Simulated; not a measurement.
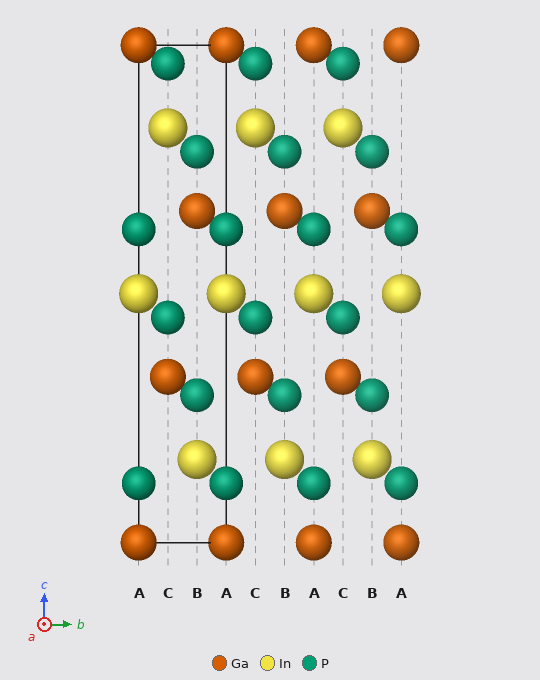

The picture looks along a close-packed row of the hexagonal mesh; c points upwards. The dashed lines mark the three columns A (0, 0), B (1/3, 2/3) and C (2/3, 1/3). The sequence starts with the first layer at or above the cell's origin.

The compound is InGaP₂, taken as the input geometry of an electronic-structure calculation (not necessarily at equilibrium); the starting structure was generated, so it need not be a known form of this composition.

> Give the sequence of layers in one repeat, with element and column.

Ga(A) – P(A) – In(B) – P(B) – Ga(C) – P(C) – In(A) – P(A) – Ga(B) – P(B) – In(C) – P(C) (twelve layers in 19.75 Å).

> How are the P layers alone stacked?

P layers alone: ABCABC, the cubic close-packed type.

> Which positions between or in the P layers do the other atoms fill?

In: three tetrahedral sites; Ga: three tetrahedral sites in each hexagonal cell.

Heights of the layers:

```
layer  atoms (column)  height (Å)  to next (Å)
    1           Ga(A)        0.00         2.35
    2            P(A)        2.36         0.95
    3           In(B)        3.30         2.55
    4            P(B)        5.86         0.73
    5           Ga(C)        6.59         2.35
    6            P(C)        8.94         0.95
    7           In(A)        9.89         2.55
    8            P(A)       12.44         0.73
    9           Ga(B)       13.17         2.35
   10            P(B)       15.53         0.95
   11           In(C)       16.47         2.55
   12            P(C)       19.03         0.73
```

Run time: the HSE06 single point behind this (4 atoms in its input) took 20 s on 4 threads (processor not recorded). Command: `dft run input.yaml --threads 4 --pin off --max-ram 3686MiB --backend cpu --events-out ev --progress --plain --runs-dir out`. The program was a development build.
